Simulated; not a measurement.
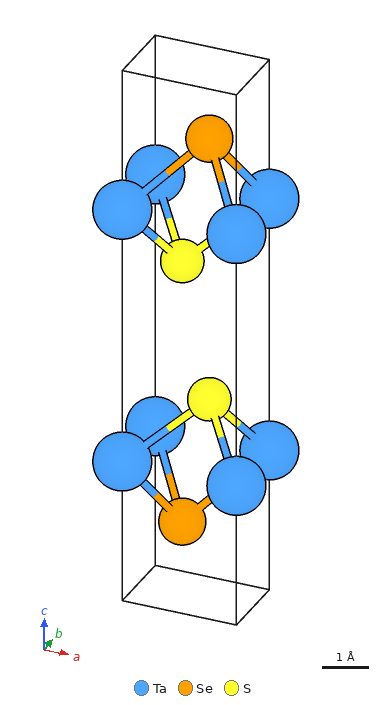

The image is a ball-and-stick drawing of a crystal, viewed slightly off an axis. Atoms at the boundary of the conventional unit cell (the box) are drawn once for each face, edge or corner they touch. Cell: a = 3.39 Å, b = 3.39 Å, c = 11.96 Å, α = 90.00°, β = 90.00°, γ = 120.00°.

It derives from a structure type filled with these elements by a generator (whether the compound takes this form wasn't checked). Earlier steps of the study may have refined or changed the cell and positions. It went into a calculation with the program.

State composition, symmetry and coordination.

Answer. The solid is TaSeS. Space group P-3m1 (No. 164), lattice primitive hexagonal. Cell content 2 Ta, 2 Se, 2 S; Z = 2. Ta sits among three Se and three S in a distorted octahedral arrangement (about 2.6 Å to Se, 2.5 Å to S). Se is coordinated by three Ta in a trigonal pyramidal arrangement at about 2.6 Å. S sits among three Ta in a trigonal pyramidal arrangement at about 2.5 Å. Some metal-metal contacts may not be counted. The contacts within bonding distance build TaSeS layers parallel to (001).

Method used: DFT PBE+D3(BJ), scalar-relativistic, plane waves, PAW. It ran with a cutoff energy of 420 eV, Brillouin-zone sampling on a 12×12×4 mesh, Gaussian smearing of 0.1 eV, no spin polarisation.

What is the band gap, if any?

Answer. No gap: in this calculation bands cross the Fermi level.

What net charge does each kind of atom have (Bader)?

Answer. Ta +1.69 e; Se -0.77 e; S -0.93 e.

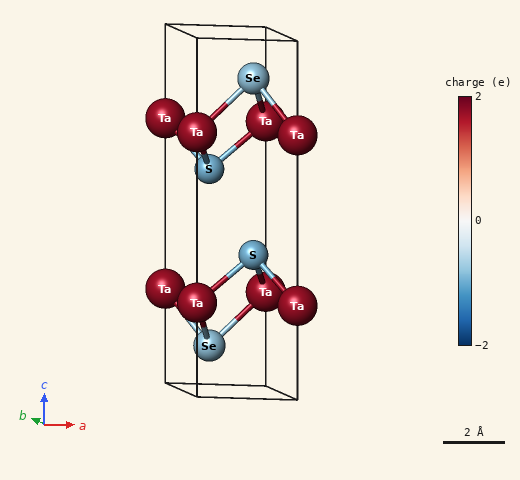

The atoms coloured by those charges. The run's cell of 6 atoms is drawn.

Does this geometry sit at a stationary point of the energy?

Answer. Yes. The largest force is 0.01 eV/Å. The pressure is 0.0 GPa, close to zero.

Run time: the PBE+D3(BJ) single point behind this (6 atoms in its input) needed 74 s (wall time) on one thread of Intel Xeon 6975P-C (Granite Rapids), with a peak memory of 0.76 GiB. Command: `dft run input.yaml --threads 1 --pin off --max-ram 2560MiB --backend cpu --events-out ev --progress --plain --runs-dir out`. The host was shared, so the time is rough. The program was a development build.
